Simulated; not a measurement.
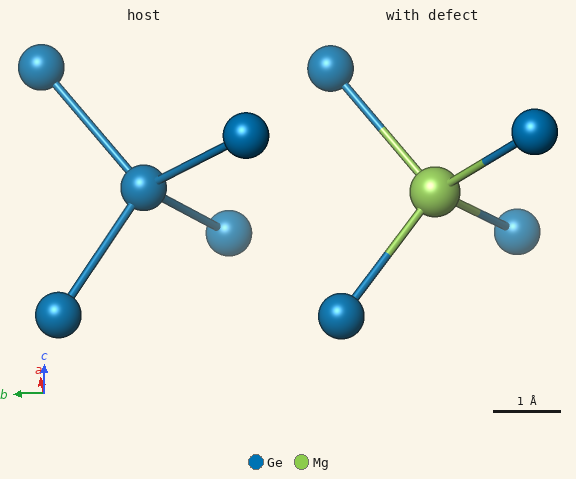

Left: perfect Ge. Right: the same region with one point defect, after relaxing the atoms in a supercell of 64 sites. The picture is a ball-and-stick view of the atoms within 3.3 Å of one point, seen from a free direction.

Method: DFT, PBEsol, PAW, plane waves. Set-up: plane-wave cutoff 420 eV; k-point mesh 1 × 1 × 1; mesh shifted by (0.25, 0.25, 0.25); no spin polarisation. Fermi-Dirac smearing of 0.01 eV. A uniform background neutralises the charged cell. The axes drawn are those of the host's conventional cell.

> What kind of defect was made?

A germanium atom is replaced by magnesium.

The charge state of the cell is −2.

> How does the lattice respond?

In the host the Ge atom has 4 Ge at 2.46 Å; the Mg atom ends with 4 Ge at 2.49 to 2.51 Å. Of the host's atoms, a germanium atom moves furthest from its site, by 0.08 Å. The Mg atom itself moves about 0.08 Å from where it was put, the exact value depending on how a shift of the host is counted.

Limits of the set-up: the cell is charged, on a uniform background, and energies carry no finite-size correction.

The PBEsol relaxation behind this (64 atoms in its input) took 6.6 s on one NVIDIA GB300 GPU, with 8 threads of Arm Neoverse V2. Command: `dft run in.yaml --threads 8 --pin off --max-ram 118750MiB --runs-dir r --events-out ev --progress --plain --backend cuda --devices 0,`. The machine was shared with other jobs. The program was a development build.
